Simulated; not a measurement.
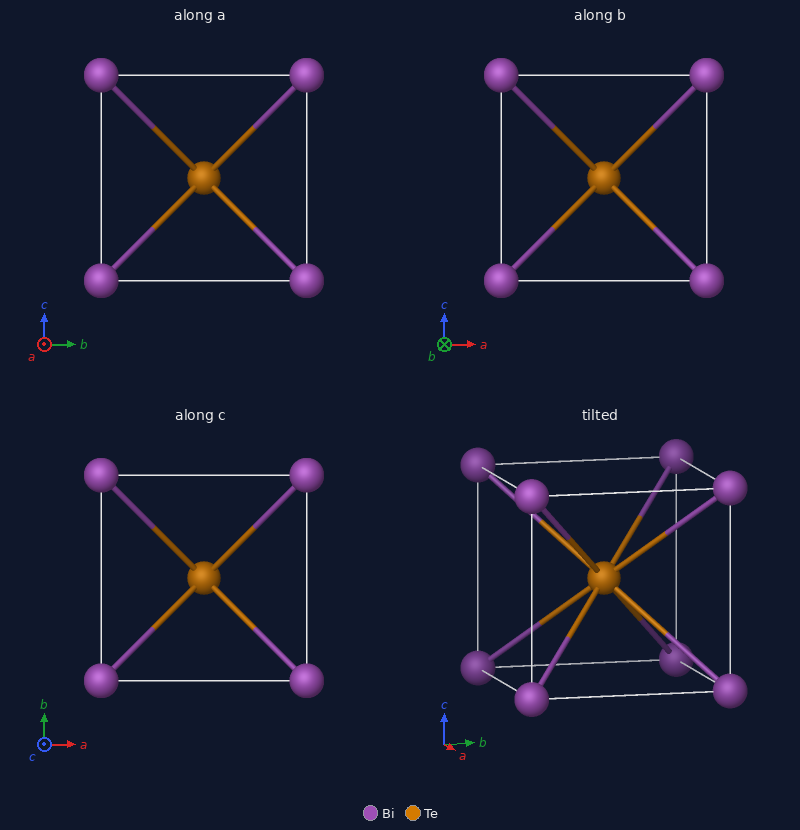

Drawn in the ball-and-stick manner and seen along the a axis, along the b axis, along the c axis and slightly off an axis. The edges of the conventional unit cell are marked.

Lattice parameters: a = 3.9681 Å, b = 3.9681 Å, c = 3.9681 Å, α = 90.000°, β = 90.000°, γ = 90.000°.

### Turn the picture into a CIF with its space group and independent sites.

```cif
data_structure
_symmetry_space_group_name_H-M 'P m -3 m'
_symmetry_Int_Tables_number 221
_cell_length_a 3.9681
_cell_length_b 3.9681
_cell_length_c 3.9681
_cell_angle_alpha 90.000
_cell_angle_beta 90.000
_cell_angle_gamma 90.000
_cell_volume 62.48
loop_
_atom_site_label
_atom_site_type_symbol
_atom_site_symmetry_multiplicity
_atom_site_Wyckoff_symbol
_atom_site_fract_x
_atom_site_fract_y
_atom_site_fract_z
_atom_site_occupancy
Bi1 Bi 1 a 0.0000 0.0000 0.0000 1
Te1 Te 1 b 0.5000 0.5000 0.5000 1
```

It goes back to a structure type filled with these elements by a generator (whether the compound takes this form wasn't checked). Earlier steps of the study may have refined or changed the cell and positions. A calculation with the program used it as input.

Timing: the r2SCAN single point with spin-orbit coupling behind this (2 atoms in its input) took 36 s (wall time) on 4 threads of AMD EPYC (Zen 3), with a peak memory of 0.83 GiB. Launch command: `dft run input.yaml --threads 4 --pin off --max-ram 9216MiB --backend cpu --events-out ev --progress --plain --runs-dir out`. The host was shared, and the program was a development build.
